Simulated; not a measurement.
System: SrGeO₃, space group Pm-3m (No. 221) (cell built by us, not taken from a database).

Starting cell:
```
CELL_PARAMETERS angstrom
3.80335 0.00000 0.00000
0.00000 3.80335 0.00000
0.00000 0.00000 3.80335
ATOMIC_POSITIONS crystal
Sr 0.00000 0.00000 0.00000
Ge 0.50000 0.50000 0.50000
O 0.50000 0.00000 0.50000
O 0.50000 0.50000 0.00000
O 0.00000 0.50000 0.50000
```

Method: perturbation theory at the zone centre of a relaxed insulator, optical modes (intensities summed over a level), dielectric tensors and Born charges, a negative frequency is imaginary, spin-unpolarised plane waves. Level: PBEsol.

- periodic directions: 3
- potentials: PAW
- wave cutoff: 420 eV
- k mesh: 6×6×6

Predict the infrared spectrum of the zone-centre phonons.

The strongest infrared line is at 252.1 cm⁻¹, followed by 600.0 (70 % of it) and 168.7 (18 % of it).

```json
{"frequency (cm⁻¹)": "168.7", "degeneracy": "3", "infrared ((debye/Å)²/amu)": "10.5"}
{"frequency (cm⁻¹)": "252.1", "degeneracy": "3", "infrared ((debye/Å)²/amu)": "59.4"}
{"frequency (cm⁻¹)": "260.1", "degeneracy": "3", "infrared ((debye/Å)²/amu)": "0"}
{"frequency (cm⁻¹)": "600.0", "degeneracy": "3", "infrared ((debye/Å)²/amu)": "41.4"}
```

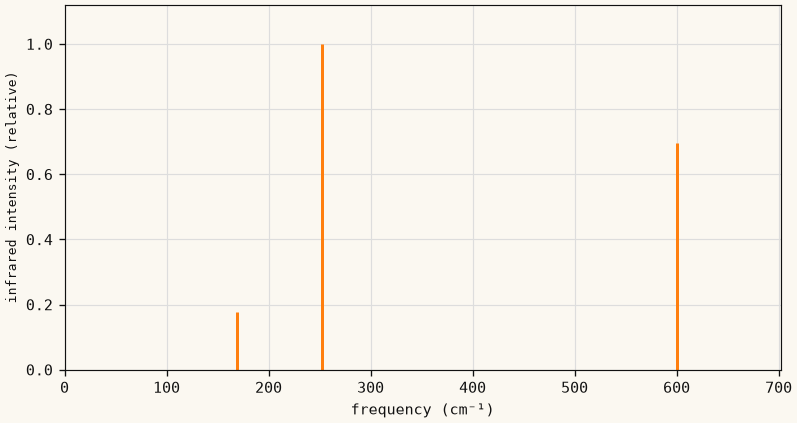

The spectrum is scaled to its strongest line. These are zero-field (TO) frequencies; inactive modes don't show.

Note: empty bands loosely converged; response not fully shown to be converged on the k mesh; reference bands not vouched for.

The PBEsol phonon run behind this needed 40 s on one NVIDIA H100 GPU, with 2 threads of AMD EPYC 7R13 (Zen 3). The host was shared with other jobs. The program was a development build.
